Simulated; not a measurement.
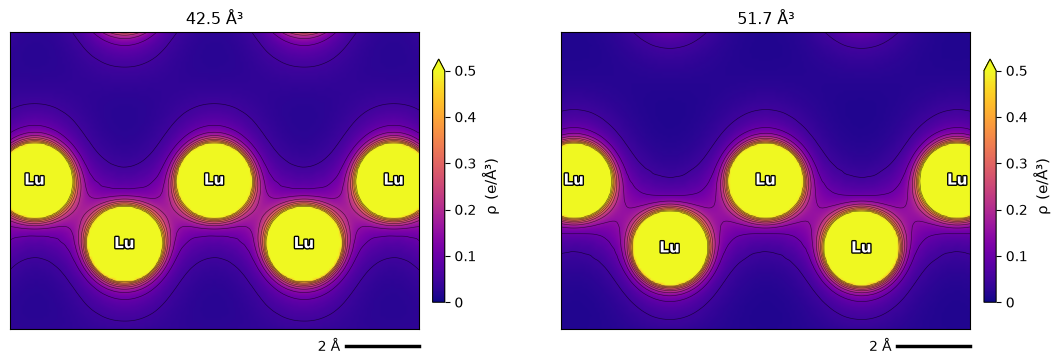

Lu. The valence charge density (pseudo) of cells scaled evenly to different volumes (given per atom above each panel), on the (11̄0) plane of each (indices in the axes of the cell below), at one length scale and on one colour scale.

A generated structure, not necessarily the stable one.

Computed with an electronic-structure code, DFT, PBEsol, plane waves (420 eV) with PAW, scalar-relativistic.

In a PAW calculation such maps are meaningful between the atoms, not at the nuclei.

The largest cell:

```
Lu
1.0
     0.00000    3.72600    3.72600
     3.72600    0.00000    3.72600
     3.72600    3.72600    0.00000
Lu
2
Direct
  0.12500 0.12500 0.12500
  0.87500 0.87500 0.87500
```

| volume (Å³/atom) | Lu–Lu contact in the plane (Å) | ρ at its midpoint (e/Å³) | pressure (GPa) | 
| --- | --- | --- | --- |
| 42.49 | 3.022 | 0.186 | 1.0 | 
| 49.88 | 3.188 | ? | ? | 
| 51.73 | 3.227 | 0.158 | −1.2 | 

Estimate the missing row, and compare with the calculation.

Answer. Over the known rows ln ρ falls by 0.80 per Å of Lu–Lu distance (the line through the two), which gives 0.163 e/Å³ at 3.188 Å; the calculation gives 0.163 e/Å³. For the pressure, a straight line in volume between the neighbouring rows gives −0.8 GPa; the calculation gives −0.8.

Run times: 3 timed runs behind this (PBEsol equation of state; inputs of 2 atoms) took 4.6 to 5.2 s of wall time each, on 2 threads (processor not recorded). The program was a development build.
